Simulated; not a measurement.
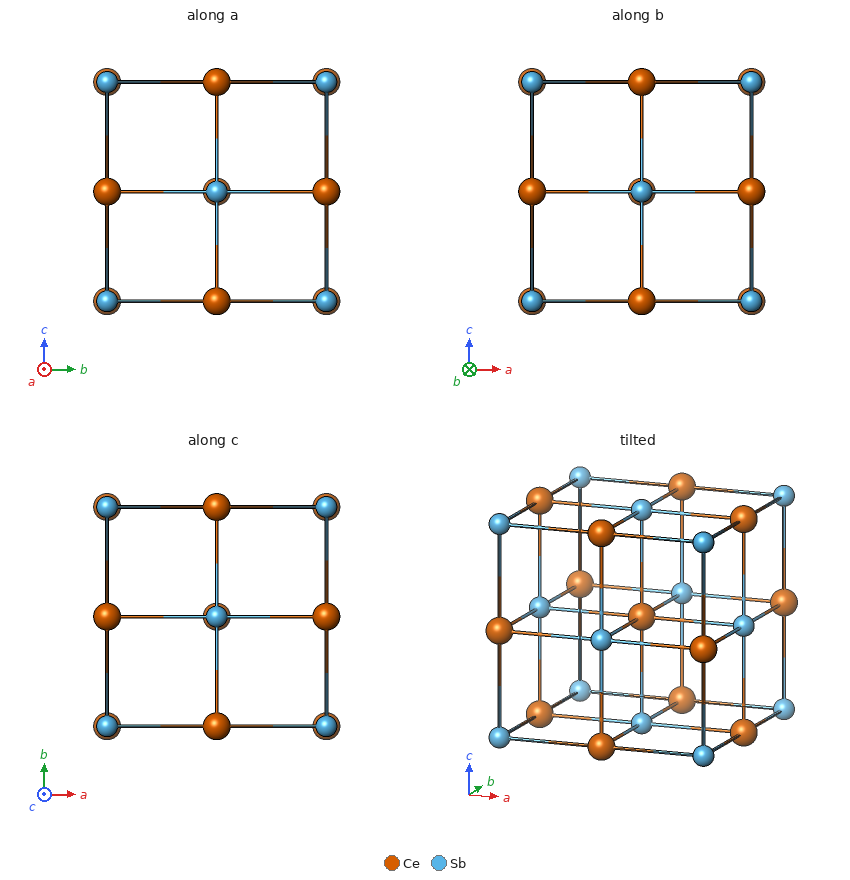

An orthographic ball-and-stick view of the structure, along the a axis, along the b axis, along the c axis and slightly off an axis. One conventional unit cell is outlined, and atoms on its boundary appear in each equivalent place.

Lattice parameters: a = 6.4960 Å, b = 6.4960 Å, c = 6.4960 Å, α = 90.000°, β = 90.000°, γ = 90.000°.

Transcribe the picture into a CIF in P1 with every atom of the cell.

```cif
data_structure
_symmetry_space_group_name_H-M 'P 1'
_symmetry_Int_Tables_number 1
_cell_length_a 6.4960
_cell_length_b 6.4960
_cell_length_c 6.4960
_cell_angle_alpha 90.000
_cell_angle_beta 90.000
_cell_angle_gamma 90.000
_cell_volume 274.12
loop_
_atom_site_label
_atom_site_type_symbol
_atom_site_fract_x
_atom_site_fract_y
_atom_site_fract_z
_atom_site_occupancy
Ce1 Ce 0.0000 0.0000 0.5000 1
Sb1 Sb 0.0000 0.0000 0.0000 1
Ce2 Ce 0.0000 0.5000 0.0000 1
Sb2 Sb 0.0000 0.5000 0.5000 1
Ce3 Ce 0.5000 0.0000 0.0000 1
Sb3 Sb 0.5000 0.0000 0.5000 1
Ce4 Ce 0.5000 0.5000 0.5000 1
Sb4 Sb 0.5000 0.5000 0.0000 1
```

It goes back to a structure type known for this compound. Earlier steps of the study may have refined or changed the cell and positions. An electronic-structure calculation with the program was run on it.

The PBE+U single point behind this (4 atoms in its input) took 22 s of wall time on 2 threads of Intel Xeon at 2.7 GHz, with a peak memory of 0.82 GiB. The command was `dft run input.yaml --threads 2 --pin off --max-ram 2662MiB --backend cpu --events-out ev --progress --plain --runs-dir out`. The host was shared, so the time is rough. The program was a development build.
